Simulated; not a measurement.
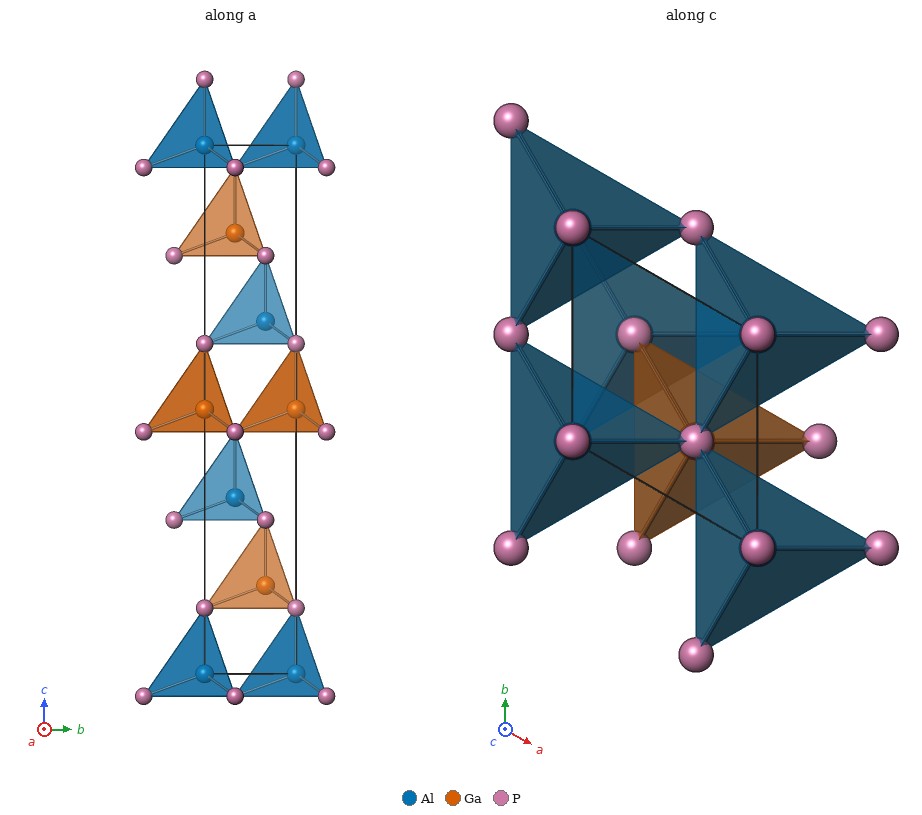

Structure drawing (polyhedral), viewed along the a axis and along the c axis. The frame is the conventional unit cell; atoms at its boundary are shown with their periodic copies. Some atoms of the next cells are drawn as well.

AlGaP₂, space group R3m (No. 160), a = 3.87 Å, b = 3.87 Å, c = 19.36 Å, α = 90.00°, β = 90.00°, γ = 120.00°.

Level of theory: DFT, PBE, plane waves, PAW. Settings were a 420 eV plane-wave basis, k-points about 0.24 Å⁻¹ apart, Fermi-Dirac smearing of 0.02 eV, no spin polarisation.

Question: How large a gap does the method give, if there is one?

Answer: A semiconductor at this level, with a gap of 1.48 eV, indirect; the smallest direct gap is 1.79 eV.

Question: What is the computed pressure?

Answer: The computed pressure is 0.0 GPa, close to zero. The stress isn't hydrostatic: its largest component is 1.9 GPa in size.

Origin of the cell: a structure type filled with these elements by a generator (whether the compound takes this form wasn't checked). The cell was then strained or its atoms displaced on purpose. A calculation with the program used it as input.

Timing: the PBE single point behind this (4 atoms in its input) took 4 s on 4 threads (processor not recorded). The program was a development build.
